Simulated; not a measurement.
System: Si.

Calculation: a formula put on the sites of a structure type, uncorrected energy per atom over the elements' standard states (H N O F Cl as gases), plane-wave PAW DFT, cell and atoms relaxed at 0 K and 0 GPa, spin start parallel or as listed, metals to 4 meV/atom. Level: PBEsol, no spin polarisation.

wave cutoff 420 eV.

The names give the starting types; a cell can relax into another structure.

Describe the result: the energy above the element's standard state of each starting structure type. The cases: indium (bct); bcc; fcc.

The lowest is bcc, at 0.393 eV/atom; the next, indium (bct), is 0.004 eV/atom higher. In rising order: bcc (0.393), indium (bct) (0.397), fcc (0.405), in eV/atom. The volume per atom, in Å³, is 14.30 for indium (bct), 14.26 for bcc and 14.06 for fcc. The final space group number is 139 for indium (bct), 229 for bcc and 225 for fcc.

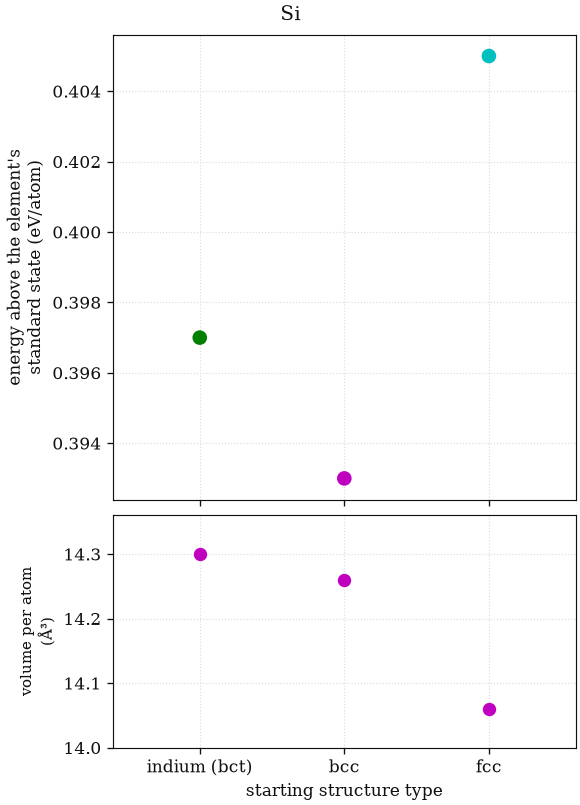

Run times: 3 timed runs behind this (PBEsol cell relaxation) needed 11 s to 2.5 min of wall time each, on one thread (processor not recorded). The program was a development build.
